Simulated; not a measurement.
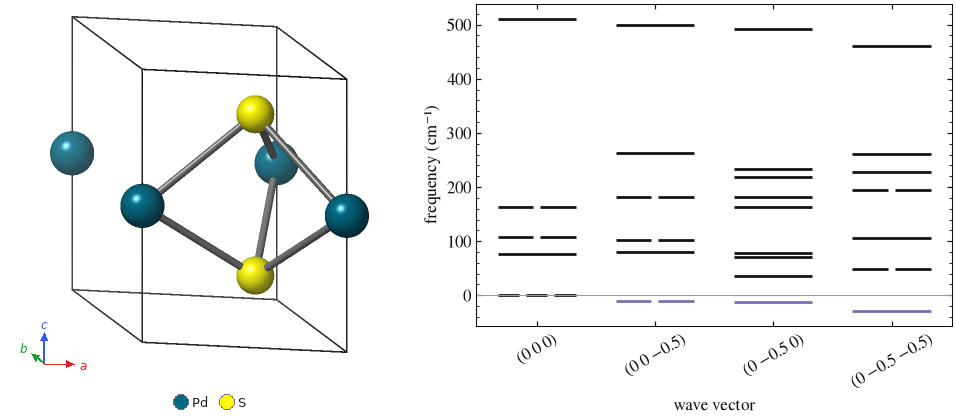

The picture above shows the phonon frequencies at several wave vectors (in fractions of the reciprocal vectors of the given cell) for PdS₂, space group P-6m2 (No. 187) (cell built by us, not taken from a database). Imaginary frequencies are drawn as negative. The cell is drawn beside the plot.

Structure:
```
CELL_PARAMETERS angstrom
3.58944 0.00000 0.00000
-1.79472 3.10854 0.00000
0.00000 0.00000 4.89589
ATOMIC_POSITIONS crystal
Pd 0.00000 0.00000 0.50000
S 0.66667 0.33333 0.79545
S 0.66667 0.33333 0.20455
```

Method: harmonic phonon frequencies at the irreducible points of a q mesh with atoms at rest in the given cell, q in fractions of the reciprocal cell vectors, no long-range term at q = 0, imaginary frequencies are negative, the first points where there are many; plane waves with PAW datasets. Level: PBE with D3(BJ), no spin polarisation.

- wave cutoff: 420 eV
- k mesh: 16×16×10
- occupations: Fermi–Dirac
- smearing width: 0.15 eV
- pressure: 0 GPa
- phonon method: linear response
- q mesh: 2×2×2

> Are there unstable modes?

Four modes are imaginary at (0 0 −0.5), (0 −0.5 0) and (0 −0.5 −0.5), the softest at 29.8i cm⁻¹, so the structure is dynamically unstable.

> Where does the highest mode lie?

The highest mode among the wave vectors computed lies at 511.1 cm⁻¹, at (0 0 0).

Keep in mind: levels loosely converged; metal sensitive to the k mesh; vibrations at or below zero.

The computed values:

| at | frequency (cm⁻¹) |
| --- | --- |
| (0 0 0) | 0.0 |
| (0 0 0) | 0.0 |
| (0 0 0) | 0.0 |
| (0 0 0) | 76.6 |
| (0 0 0) | 107.1 |
| (0 0 0) | 107.1 |
| (0 0 0) | 163.4 |
| (0 0 0) | 163.4 |
| (0 0 0) | 511.1 |
| (0 0 −0.5) | −10.5 |
| (0 0 −0.5) | −10.5 |
| (0 0 −0.5) | 80.8 |
| (0 0 −0.5) | 101.4 |
| (0 0 −0.5) | 101.4 |
| (0 0 −0.5) | 181.0 |
| (0 0 −0.5) | 181.0 |
| (0 0 −0.5) | 263.4 |
| (0 0 −0.5) | 499.6 |
| (0 −0.5 0) | −12.0 |
| (0 −0.5 0) | 36.5 |
| (0 −0.5 0) | 71.1 |
| (0 −0.5 0) | 78.8 |
| (0 −0.5 0) | 163.2 |
| (0 −0.5 0) | 182.0 |
| (0 −0.5 0) | 218.2 |
| (0 −0.5 0) | 233.8 |
| (0 −0.5 0) | 491.8 |
| (0 −0.5 −0.5) | −29.8 |
| (0 −0.5 −0.5) | 48.8 |
| (0 −0.5 −0.5) | 53.1 |
| (0 −0.5 −0.5) | 105.0 |
| (0 −0.5 −0.5) | 195.2 |
| (0 −0.5 −0.5) | 201.6 |
| (0 −0.5 −0.5) | 227.8 |
| (0 −0.5 −0.5) | 260.6 |
| (0 −0.5 −0.5) | 460.7 |

Time and hardware: the PBE+D3(BJ) phonon run behind this took 11 min of wall time on one thread of AMD EPYC 9R45 (Zen 5), with a peak memory of 1.5 GiB. The command was `dft run input.yaml --threads 1 --pin off --max-ram 2048MiB --backend cpu --events-out ev --progress --plain --runs-dir out`. The host was shared, so the time is rough. The program was a development build.
